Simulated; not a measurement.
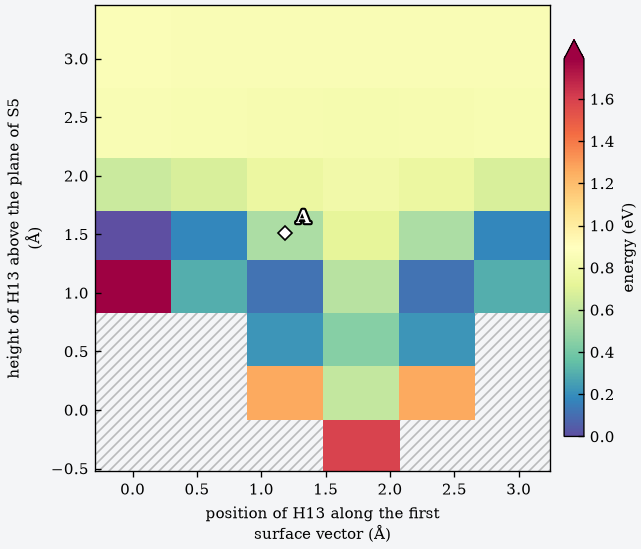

H on a two-dimensional sheet of PtS₂ of the 1T type (12 atoms of substrate and one adsorbate in a 2 × 2 cell). 
- H is moved along a line over the surface and along the normal, above a rigid substrate.
- First axis: position of H13 along the first surface vector, from above S5. Second axis: height of H13 above the plane of S5.
- The scan uses a 6 × 8 grid; 25 points were computed and 12 follow by symmetry. At 11 points there is no value (left out of the scan, as a rule where atoms come close).
- Points are written as (first, second).
- All energies are given in eV relative to the lowest grid point.
- Energies and slopes of some neighbouring points disagree (a jump in structure or state, or too coarse a mesh).
- Computed with DFT PBE+D3(BJ), scalar-relativistic, plane waves, PAW. Settings: cutoff 420 eV, k-mesh 6×6×1, gaussian smearing 0.05 eV, spin-polarised.

Drawn: one coloured cell a grid point, one colour for all values above the top of the scale, hatched blanks where no value was computed, the point A.

Which way does the force act at A, and how strong is it?

Answer. A, at (1.18 Å, 1.51 Å), is not a stationary point. The computed force is 0.57 eV for each Å towards smaller values of the first coordinate and 0.78 eV for each Å towards smaller values of the second coordinate.

PAW datasets: the set soft_1.

The run behind this (13 atoms in its input) took 66 min of wall time on 4 threads of Arm Neoverse N1. Launch command: `dft run input.yaml --threads 4 --pin off --max-ram 12288MiB --backend cpu --events-out ev --progress --plain --runs-dir out`. The host was shared with other jobs. The program was a development build.
